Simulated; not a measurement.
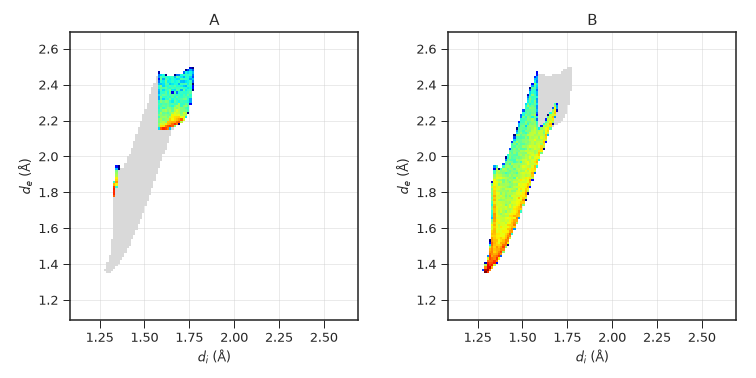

Fingerprint plots of the Hirshfeld surface computed for one C2 unit (covalently bonded non-metal atoms) in CaC₂ (P-6m2, No. 187), each panel colouring one kind of contact over the whole plot in grey. The kinds are C···C, C···Ca, in shuffled order.

The surface is where the fragment's share of the procrystal density (the sum of the densities of spherically averaged neutral Hartree-Fock atoms) equals one half. d_i and d_e are the distances from the surface to the nearest nucleus inside and outside.

Source of the atomic positions: the geometry relaxed with the program, DFT PBE, scalar-relativistic, plane waves, PAW; the starting structure was generated, so it need not be a known form of this composition.

```
Ca C
1.0
     3.70740    0.00000    0.00000
    -1.85370    3.21070    0.00000
     0.00000    0.00000    4.35859
Ca C
1 2
Direct
  0.00000 0.00000 0.00000
  0.66667 0.33333 0.64349
  0.66667 0.33333 0.35651
```

**Which panel shows which contact, and what share of the surface does each take?**

A: C···C, 19 % of the area, smallest d_i + d_e about 3.1 Å. B: C···Ca, 81 % of the area, smallest d_i + d_e about 2.6 Å.

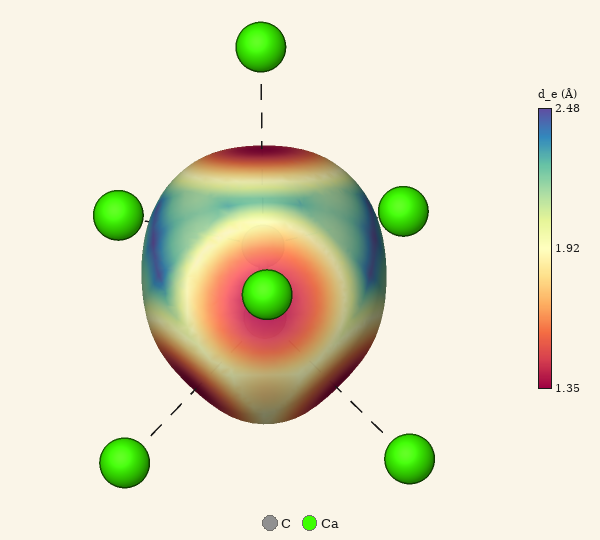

Hirshfeld surface computed for one C2 unit (covalently bonded non-metal atoms) in CaC$_{2}$ (P-6m2), coloured by d_e. Dashed lines lead to the closest neighbours outside.

Timing: the PBE cell relaxation behind this (3 atoms in its input) took 18 s on one thread of Arm Neoverse V2, with a peak memory of 0.33 GiB. Launch command: `dft run input.yaml --threads 1 --pin off --max-ram 2048MiB --backend cpu --events-out ev --progress --plain --runs-dir out`. The host was shared, and the program was a development build.
